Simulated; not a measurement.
In₂SbAs

Input

```
crystal:
  lattice:
    - [2.9478261107, 0.0, 0.0]
    - [0.0, 5.6103100956, 3.274252903]
    - [0.0, -5.6103100956, 3.274252903]
  atoms:
    - { symbol: In, position: [0.0, 0.0617781551, 0.5117400191] }
    - { symbol: In, position: [0.0, 0.5117400191, 0.0617781551] }
    - { symbol: Sb, position: [0.0, 0.6239299667, 0.6239299667] }
    - { symbol: As, position: [0.0, 0.0525518591, 0.0525518591] }
basis:
  ecutwfc: 420
kpoints:
  mp_grid: { grid: [16, 8, 8] }
hamiltonian:
  xc: pbe
scf:
  occupations: { method: gaussian, width: 0.1 }
output:
  forces: true
  stress: true
  eigenvalues: true
  write_density: true
  write_potential: true
  elf: true
  volumetric_format: npy
relax:
  adjacent_minimum: "off"
  f_tol: 0.01
  max_steps: 80
  cell: { stress_tol: 0.05 }
```

Command:

```sh
dft run input.yaml --threads 1 --pin off --max-ram 2560MiB --backend cpu --events-out ev --progress --plain --runs-dir out
```

Below, planes, directions and counts refer to the conventional cell (a = 2.97 Å, b = 11.16 Å, c = 6.53 Å, α = 90.00°, β = 90.00°, γ = 90.00°).

The fields are those of the run's last geometry, not of the input's.

Space group Amm2; a structure generated by program, which may or may not match a known phase.

All numbers below come from DFT PBE, scalar-relativistic, plane waves, PAW.

Question: What will maps of the valence pseudo-density and electron localisation function show?

Answer: Sb–As (2.76 Å): the density is about 0.38 e/Å³ at the midpoint; the ELF peaks at about 0.70 between the atoms.
In–As (2.94 Å): ρ is about 0.24 e/Å³ halfway; the ELF is about 0.45 at the midpoint and 0.20 at its lowest between the atoms.

Question: Does the calculation make it a metal, or give it a gap?

Answer: It has no gap at the Fermi level at this level of theory.

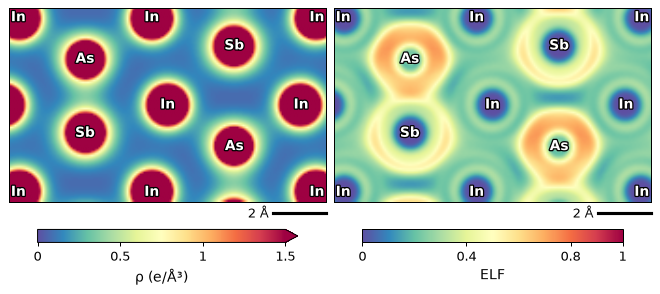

Computed valence pseudo-density and electron localisation function on the (100) plane of the conventional cell, in this order. 

The density is the valence pseudo-density of a PAW calculation; it isn't the true density close to the nuclei.

The PBE cell relaxation behind this (4 atoms in its input) took 8.3 min (wall time) on one thread of Intel Xeon at 2.5 GHz (Skylake/Cascade Lake), with a peak memory of 0.81 GiB. The host was shared, so the time is rough. The program was a development build.
